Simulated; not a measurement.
GaAs (space group P6_3mc, No. 186). Coordinates: the input geometry of an electronic-structure calculation (not necessarily at equilibrium); the starting structure was generated, so it need not be a known form of this composition.

```cif
data_structure
_symmetry_space_group_name_H-M 'P6_3mc'
_symmetry_Int_Tables_number 186
_cell_length_a 4.0499
_cell_length_b 4.0499
_cell_length_c 6.6748
_cell_angle_alpha 90.000
_cell_angle_beta 90.000
_cell_angle_gamma 120.000
_cell_volume 94.81
loop_
_atom_site_label
_atom_site_type_symbol
_atom_site_symmetry_multiplicity
_atom_site_Wyckoff_symbol
_atom_site_fract_x
_atom_site_fract_y
_atom_site_fract_z
_atom_site_occupancy
Ga1 Ga 2 b 0.33333 0.66667 0.00095 1
As1 As 2 b 0.33333 0.66667 0.37505 1
```

Describe the stacking along c, with columns A (0, 0), B (1/3, 2/3), C (2/3, 1/3) of the hexagonal mesh.

Ga(B) – As(B) – Ga(C) – As(C) (four layers in 6.67 Å).

As layers alone: BC, the hexagonal close-packed type.

Ga: two tetrahedral sites, counted in one hexagonal cell.

Polytype symbol 2H, the symbol of a tetrahedral polytype (number of double layers in the repeat and lattice).

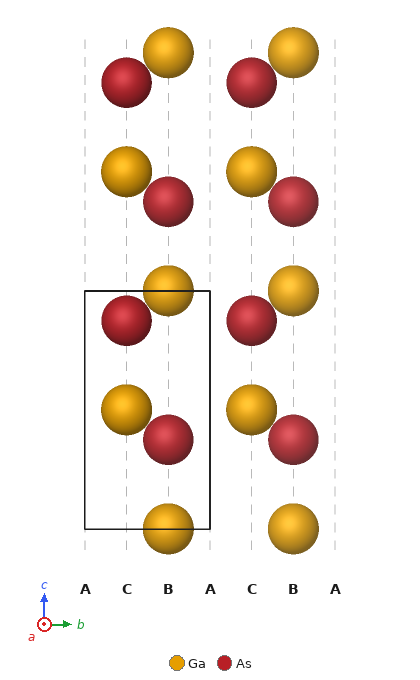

Projection along an edge of the hexagonal mesh, stacking direction c upwards. The dashed lines mark the three columns A (0, 0), B (1/3, 2/3) and C (2/3, 1/3). The sequence starts with the first layer at or above the cell's origin.

The run behind this (4 atoms in its input) took 2.1 min on one thread of Intel Xeon Platinum 8259CL (Skylake/Cascade Lake), with a peak memory of 0.56 GiB. Command: `dft run input.yaml --threads 1 --pin off --max-ram 3072MiB --backend cpu --events-out ev --progress --plain --runs-dir out`. The host was shared, and the program was a development build.
